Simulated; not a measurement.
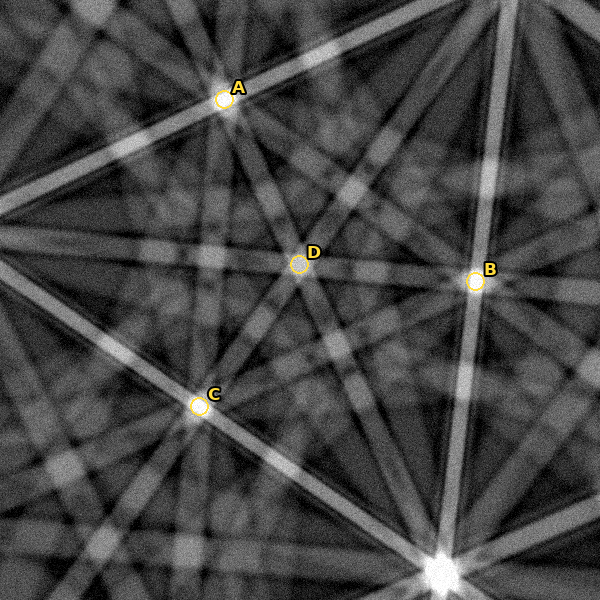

Simulated Kikuchi (electron backscatter) pattern at 30 kV: kinematic bands of width 2θ(Bragg) in gnomonic projection, seen from the camera side; the frame spans ±31° from its centre. Crystal: LaPb₃, space group Pm-3m (No. 221), a = 4.922 Å. Structure: the input geometry of an electronic-structure calculation (not necessarily at equilibrium).

Pole A is [112] and pole B is [121].

Index the poles C and D.

Answer. C is [211], 33.6° from A and 33.6° from B. D is [111], 19.5° from A and 19.5° from B.

Which band joins A and B, and how wide is it?

Answer. It comes from the planes common to both zones. The strongest order is 3 -1 -1 with d = 1.484 Å, so the band is 2θ = 2.7° wide (λ = 0.0698 Å).

The PBEsol single point behind this (4 atoms in its input) took 3.1 s on 4 threads (processor not recorded). The program was a development build.
